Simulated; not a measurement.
```cif
data_structure
_symmetry_space_group_name_H-M 'P 1'
_symmetry_Int_Tables_number 1
_cell_length_a 3.2259
_cell_length_b 9.6508
_cell_length_c 4.5243
_cell_angle_alpha 90.000
_cell_angle_beta 90.000
_cell_angle_gamma 90.000
_cell_volume 140.85
loop_
_atom_site_label
_atom_site_type_symbol
_atom_site_fract_x
_atom_site_fract_y
_atom_site_fract_z
_atom_site_occupancy
Mg1 Mg 0.00000 0.16634 0.25317 1
Mg2 Mg 0.50000 0.66634 0.75317 1
Mg3 Mg 0.00000 0.83366 0.25317 1
Mg4 Mg 0.50000 0.33366 0.75317 1
Zn1 Zn 0.00000 0.50000 0.24893 1
Zn2 Zn 0.50000 0.00000 0.74893 1
O1 O 0.00000 0.33189 0.00006 1
O2 O 0.50000 0.83189 0.50006 1
O3 O 0.00000 0.66811 0.00006 1
O4 O 0.50000 0.16811 0.50006 1
O5 O 0.00000 0.00000 0.00361 1
O6 O 0.50000 0.50000 0.50361 1
```

Space group Imm2; a cell that goes back to a database of computed crystals (as listed there, or changed since), not necessarily the ambient phase; started from the Cu2GeS3-44 prototype, which need not be the ambient phase.

Computed with an electronic-structure code, DFT, r2SCAN+rVV10, plane waves, PAW.

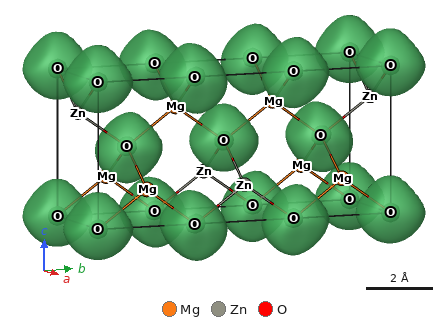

Mg2ZnO3. Isosurface of the ELF at 0.6 (green), seen slightly off an axis. Core shells and regions of very low density are left out. Sticks mark near contacts.

In a PAW calculation such maps are meaningful between the atoms, not at the nuclei.

Q: Where are the electrons localised?

A: At this value the surface marks out six regions wrapped around O (the valence shell of each), counted in one cell of 12 atoms. Any copies at cell faces, edges or corners count once.

Values along some short contacts:
Mg–O (1.96 Å): the ELF peaks at about 0.85 in the valence shell of O, 0.7 Å from its nucleus, and is about 0.35 at the midpoint: an ionic contact with no shared pair. Zn–O (1.97 Å): the ELF peaks at about 0.80 in the valence shell of O, 0.6 Å from its nucleus, and is about 0.25 at the midpoint (no shared electron pair shows on this line).

Q: Does the calculation give a band gap?

A: It is gapped, with a Kohn–Sham gap of 2.9 eV on the k-point mesh, an upper bound to the gap of this method.

The r2SCAN+rVV10 relaxation behind this (6 atoms in its input) took 1.7 min of wall time on 2 threads of Arm Neoverse V2, with a peak memory of 0.68 GiB. The command was `dft run input.yaml --threads 2 --pin off --max-ram 2211MiB --backend cpu --events-out ev --progress --plain --runs-dir out`. The host was shared with other jobs. The program was a development build.
